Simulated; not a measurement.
**Ru: a changed input and its effect**

System: Ru (Im-3m, 1 atom in the cell).
Method of run 1: DFT PBE, spin-orbit coupling, plane waves, PAW.

The structure was made by a generator; it need not be a known phase. Text and figures count atoms from 1; the logs count them from 0 in places.

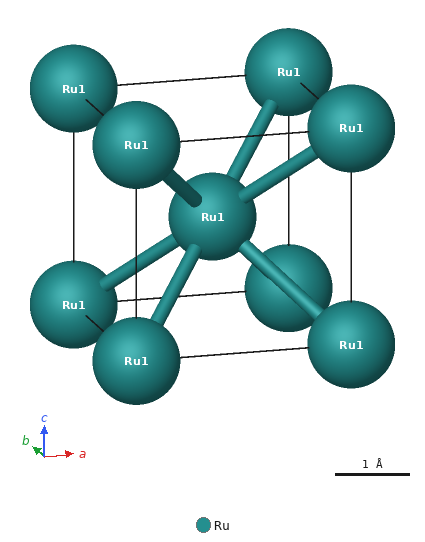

**Figure 1.** The structure as given in the input (ball-and-stick view of the cell 2 times as large as that of the calculation, set on its symmetry axes, seen slightly off an axis; atoms are numbered from 1 in the order of the input).

### Input file, run 1
```yaml
crystal:
  lattice:
    - [-1.526727622, 1.526727622, 1.526727622]
    - [1.526727622, -1.526727622, 1.526727622]
    - [1.526727622, 1.526727622, -1.526727622]
  atoms:
    - { symbol: Ru, position: [0.0, 0.0, 0.0] }
basis:
  ecutwfc: 420
  ecutrho_ratio: 4
kpoints:
  mp_grid: { grid: [20, 20, 20] }
hamiltonian:
  xc: pbe
scf:
  occupations: { method: gaussian, width: 0.05 }
output:
  forces: true
  stress: true
  eigenvalues: true
  populations: true
magnetization:
  noncollinear: true
  spin_orbit: true
```

Hardware: 4 threads of an x86-64 CPU, shared host.

### Output, shortened to warnings, some set-up lines, iterations and results (run 1)
```
Basis set: ecut = 420 eV, 321 PW (Γ), exchange–correlation on 36×36×36 points (8 copies of the dense FFT grid, shifted against one another)
Symmetry: 48 space group operations + 48 with time reversal
k-points: 256 of 8000
Initial density: superposition of atomic densities (chi_scale 0.1, normalization cell)
[...]
SCF iter   1: F=—  HF=-5880.213633 eV  |F-HF|=—  |Δ(HF+E_count)|=         —  Δρ=1.15e-1  dr2=1.84e0  dr2_m=0.00e0 (ungated)  ethr=3.10e-3  |M|=0.00e0 ∫|m|=0.00e0 μB  …
SCF iter   2: F=—  HF=-5879.698519 eV  |F-HF|=—  |Δ(HF+E_count)|=   5.15e-1  Δρ=4.35e-2  dr2=2.16e-1  dr2_m=0.00e0 (ungated)  ethr=3.10e-3  |M|=0.00e0 ∫|m|=0.00e0 μB  …
SCF iter   3: F=—  HF=-5879.642111 eV  |F-HF|=—  |Δ(HF+E_count)|=   5.64e-2  Δρ=1.56e-2  dr2=1.08e-2  dr2_m=0.00e0 (ungated)  ethr=1.35e-3  |M|=0.00e0 ∫|m|=0.00e0 μB  …
SCF iter   4: F=—  HF=-5879.639706 eV  |F-HF|=—  |Δ(HF+E_count)|=   2.40e-3  Δρ=1.76e-3  dr2=4.03e-4  dr2_m=0.00e0 (ungated)  ethr=6.77e-5  |M|=0.00e0 ∫|m|=0.00e0 μB  …
SCF iter   5: F=—  HF=-5879.639594 eV  |F-HF|=—  |Δ(HF+E_count)|=   1.13e-4  Δρ=1.14e-4  dr2=5.19e-7  dr2_m=0.00e0 (ungated)  ethr=2.52e-6  |M|=0.00e0 ∫|m|=0.00e0 μB  …
SCF iter   6: F=—  HF=-5879.639593 eV  |F-HF|=—  |Δ(HF+E_count)|=   4.71e-7  Δρ=9.76e-6  dr2=9.82e-9  dr2_m=0.00e0 (ungated)  ethr=6.25e-10  |M|=0.00e0 ∫|m|=0.00e0 μB  …
SCF iter   7: F=-5879.639593 eV  HF=-5879.639593 eV  |F-HF|=1.73e-11  |Δ(HF+E_count)|=   1.66e-9  Δρ=8.46e-7  dr2=2.04e-11  dr2_m=0.00e0 (ungated)  ethr=6.14e-11  |M|=0.00e0 …
SCF 1 converged in 7 iterations: F = -5879.639593 eV  dr2 = 2.04e-11
SCF converged after 7 iterations
Magnetization: |M| = 0.0000 μB,  M = (+0.0000, +0.0000, +0.0000) μB
Absolute magnetization: 0.0000 μB (∫|m|)
  site 0: m = (+0.0000, +0.0000, +0.0000) μB, |m| = 0.0000 μB  (R = 1.09 Å)
Free energy (F): -5879.639593 eV
Harris-Foulkes:  -5879.639593 eV  (|F-HF|=1.73e-11)
Internal energy: -5879.636930 eV  (E = F + TS)
E sigma→0 (E₀):  -5879.638261 eV
Entropy (-TS):   -0.002663 eV (-2.663 meV/atom)
Fermi energy:    22.346361 eV
--- Per-component energies (eV) ---
  E_band       = -70.572337
  E_kinetic    = 513.364897
  E_local      = -1308.318249  (includes V_loc(G=0)·N_el)
  E_nonlocal   = 343.760458
  E_hartree    = 420.561172
  E_xc         = -189.909731
  E_vxc        = -238.362081  (∫ρ·V_xc dr)
  E_paw        = -3462.347859  (= ΣΔE_a)
  E_vpaw       = -222.139396  (= ΣTr[D̂ρ^β])
  E_aug_tail   = -0.000191  (compensation charges beyond the density's cutoff)
  E_ewald      = -2196.747427
  E_smearing   = -0.002663  (= −TS)
  E_closure    = 0.000000  (closes the sum)
  Σ components = -5879.639593   (vs F -5879.639593, Δ=0.00e0)
--- Forces (eV/Å), atoms counted from 1 ---
  atom   1  Ru    -0.00000000     0.00000000    -0.00000000
  max |Σ_I F_I| component: 1.13e-30 eV/Å
--- Stress (GPa, compression-positive) ---
        0.157929       0.000000       0.000000
        0.000000       0.157929      -0.000000
       -0.000000      -0.000000       0.157929
  P = ⅓ Tr σ = 0.1579 GPa (1.579 kbar)
--- Löwdin populations: 1 site ---
  site symbol       q [e]
     0     Ru     15.9059
  spilling = 0.005880 (of n_electrons = 16.000000)
```

For run 2 the input was changed thus:
```diff
-    - [-1.526727622, 1.526727622, 1.526727622]
-    - [1.526727622, -1.526727622, 1.526727622]
-    - [1.526727622, 1.526727622, -1.526727622]
+    - [-1.5270154378, 1.5270154378, 1.5270154378]
+    - [1.5270154378, -1.5270154378, 1.5270154378]
+    - [1.5270154378, 1.5270154378, -1.5270154378]
```

Predict how the results change.

The energy is the same within 0.01 meV per atom. The pressure goes from 0.16 to 0.00 GPa. The number of SCF iterations is the same.

### Output, shortened to warnings, some set-up lines, iterations and results (run 2)
```
Basis set: ecut = 420 eV, 321 PW (Γ), exchange–correlation on 36×36×36 points (8 copies of the dense FFT grid, shifted against one another)
Symmetry: 48 space group operations + 48 with time reversal
k-points: 256 of 8000
Initial density: superposition of atomic densities (chi_scale 0.1, normalization cell)
[...]
SCF iter   1: F=—  HF=-5880.213924 eV  |F-HF|=—  |Δ(HF+E_count)|=         —  Δρ=1.15e-1  dr2=1.85e0  dr2_m=0.00e0 (ungated)  ethr=3.10e-3  |M|=0.00e0 ∫|m|=0.00e0 μB  …
SCF iter   2: F=—  HF=-5879.698507 eV  |F-HF|=—  |Δ(HF+E_count)|=   5.15e-1  Δρ=4.35e-2  dr2=2.16e-1  dr2_m=0.00e0 (ungated)  ethr=3.10e-3  |M|=0.00e0 ∫|m|=0.00e0 μB  …
SCF iter   3: F=—  HF=-5879.642119 eV  |F-HF|=—  |Δ(HF+E_count)|=   5.64e-2  Δρ=1.56e-2  dr2=1.08e-2  dr2_m=0.00e0 (ungated)  ethr=1.35e-3  |M|=0.00e0 ∫|m|=0.00e0 μB  …
SCF iter   4: F=—  HF=-5879.639712 eV  |F-HF|=—  |Δ(HF+E_count)|=   2.41e-3  Δρ=1.77e-3  dr2=4.07e-4  dr2_m=0.00e0 (ungated)  ethr=6.77e-5  |M|=0.00e0 ∫|m|=0.00e0 μB  …
SCF iter   5: F=—  HF=-5879.639597 eV  |F-HF|=—  |Δ(HF+E_count)|=   1.14e-4  Δρ=1.14e-4  dr2=5.31e-7  dr2_m=0.00e0 (ungated)  ethr=2.55e-6  |M|=0.00e0 ∫|m|=0.00e0 μB  …
SCF iter   6: F=—  HF=-5879.639597 eV  |F-HF|=—  |Δ(HF+E_count)|=   6.85e-7  Δρ=9.79e-6  dr2=9.68e-9  dr2_m=0.00e0 (ungated)  ethr=6.25e-10  |M|=0.00e0 ∫|m|=0.00e0 μB  …
SCF iter   7: F=-5879.639597 eV  HF=-5879.639597 eV  |F-HF|=1.46e-11  |Δ(HF+E_count)|=   1.53e-9  Δρ=8.48e-7  dr2=2.23e-11  dr2_m=0.00e0 (ungated)  ethr=6.05e-11  |M|=0.00e0 …
SCF 1 converged in 7 iterations: F = -5879.639597 eV  dr2 = 2.23e-11
SCF converged after 7 iterations
Magnetization: |M| = 0.0000 μB,  M = (+0.0000, +0.0000, +0.0000) μB
Absolute magnetization: 0.0000 μB (∫|m|)
  site 0: m = (+0.0000, +0.0000, +0.0000) μB, |m| = 0.0000 μB  (R = 1.09 Å)
Free energy (F): -5879.639597 eV
Harris-Foulkes:  -5879.639597 eV  (|F-HF|=1.46e-11)
Internal energy: -5879.636931 eV  (E = F + TS)
E sigma→0 (E₀):  -5879.638264 eV
Entropy (-TS):   -0.002666 eV (-2.666 meV/atom)
Fermi energy:    22.330691 eV
--- Per-component energies (eV) ---
  E_band       = -70.796946
  E_kinetic    = 513.342993
  E_local      = -1308.904495  (includes V_loc(G=0)·N_el)
  E_nonlocal   = 343.758835
  E_hartree    = 420.747179
  E_xc         = -189.901343
  E_vxc        = -238.350648  (∫ρ·V_xc dr)
  E_paw        = -3462.346530  (= ΣΔE_a)
  E_vpaw       = -222.137665  (= ΣTr[D̂ρ^β])
  E_aug_tail   = -0.000191  (compensation charges beyond the density's cutoff)
  E_ewald      = -2196.333378
  E_smearing   = -0.002666  (= −TS)
  E_closure    = 0.000000  (closes the sum)
  Σ components = -5879.639597   (vs F -5879.639597, Δ=0.00e0)
--- Forces (eV/Å), atoms counted from 1 ---
  atom   1  Ru     0.00000000     0.00000000     0.00000000
  max |Σ_I F_I| component: 4.60e-31 eV/Å
--- Stress (GPa, compression-positive) ---
        0.000055       0.000000      -0.000000
        0.000000       0.000055      -0.000000
        0.000000      -0.000000       0.000055
  P = ⅓ Tr σ = 0.0001 GPa (0.001 kbar)
--- Löwdin populations: 1 site ---
  site symbol       q [e]
     0     Ru     15.9059
  spilling = 0.005881 (of n_electrons = 16.000000)
```

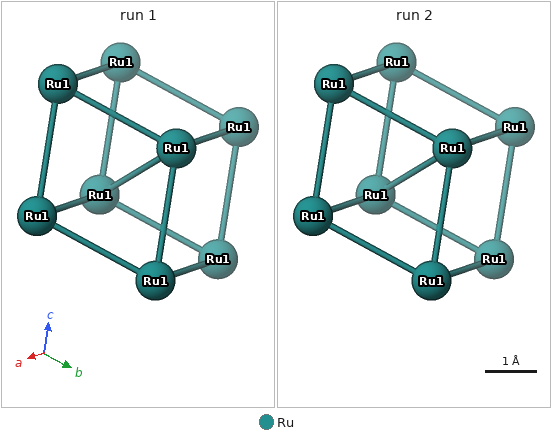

**Figure 2.** The two input geometries at one scale (ball-and-stick view of the cell of the calculation, seen slightly off an axis). No atom moves by more than 0.005 Å. The cell doesn't change.

### The two runs side by side

| quantity | run 1 | run 2 |
| --- | --- | --- |
| outcome | converged | converged |
| free energy per atom (eV) | −5879.6396 | −5879.6396 |
| energy per atom, smearing taken to zero (eV) | −5879.6383 | −5879.6383 |
| gap on the mesh (eV) | 0.00 | 0.00 |
| net moment of the cell (μB) | 0.00 | 0.00 |
| absolute moment of the cell (μB) | 0.00 | 0.00 |
| pressure (GPa) | 0.16 | 0.00 |
| volume per atom (Å³) | 14.23 | 14.24 |
| largest force (eV/Å) | 0.000 | 0.000 |
| SCF iterations | 7 | 7 |
| irreducible k-points | 256 | 256 |
| plane waves at Γ | 321 | 321 |
| wall time (shared host) | 6.4 s | 6.5 s |
